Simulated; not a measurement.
Input structure:

```cif
data_structure
_symmetry_space_group_name_H-M 'P 1'
_symmetry_Int_Tables_number 1
_cell_length_a 9.3912
_cell_length_b 4.5560
_cell_length_c 4.9473
_cell_angle_alpha 92.413
_cell_angle_beta 91.052
_cell_angle_gamma 93.001
_cell_volume 211.15
loop_
_atom_site_label
_atom_site_type_symbol
_atom_site_fract_x
_atom_site_fract_y
_atom_site_fract_z
_atom_site_occupancy
Ce1 Ce 0.00000 0.00000 0.00000 1
Ce2 Ce 0.51041 0.00971 0.99686 1
In1 In 0.99907 0.49172 0.48627 1
In2 In 0.49884 0.51682 0.52435 1
In3 In 0.25004 0.01007 0.52787 1
In4 In 0.75179 0.02780 0.49464 1
In5 In 0.25346 0.49589 0.01567 1
In6 In 0.75892 0.48757 0.98755 1
```

Say what kind of structure these coordinates give.

The structure is one of CeIn$_{3}$. Symmetry: P1 (translations only). It is a distorted form of a primitive cubic structure, space group Pm-3m (No. 221) within 0.60 Å: Cu₃Au (L1₂) type. It has 8 atoms to the cell (2 Ce, 6 In).

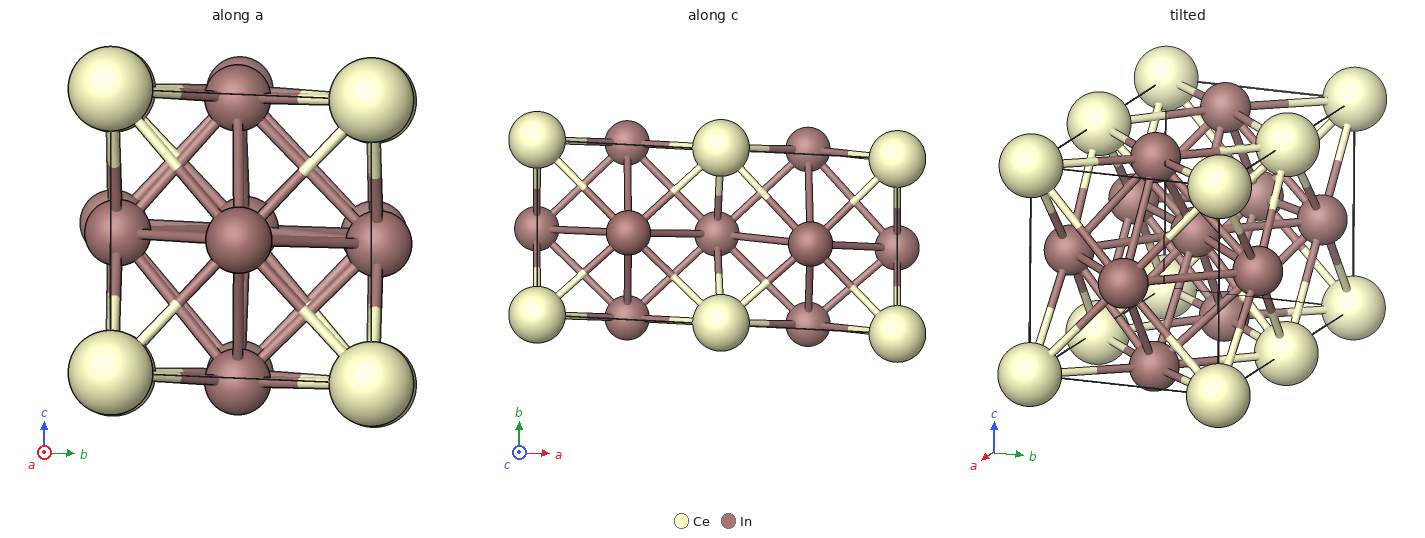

The figure gives a ball-and-stick picture of the atoms, viewed along the a axis, along the c axis and slightly off an axis. Atoms at the boundary of the unit cell (the box) are drawn once for each face, edge or corner they touch.

Note that this is a known structure type with the cell strained and the atoms shaken on purpose, and that it hasn't been relaxed. An electronic-structure calculation with the program was run on it.

Run time: the run behind this (8 atoms in its input) took 54 s of wall time on 2 threads (processor not recorded). The program was a development build.
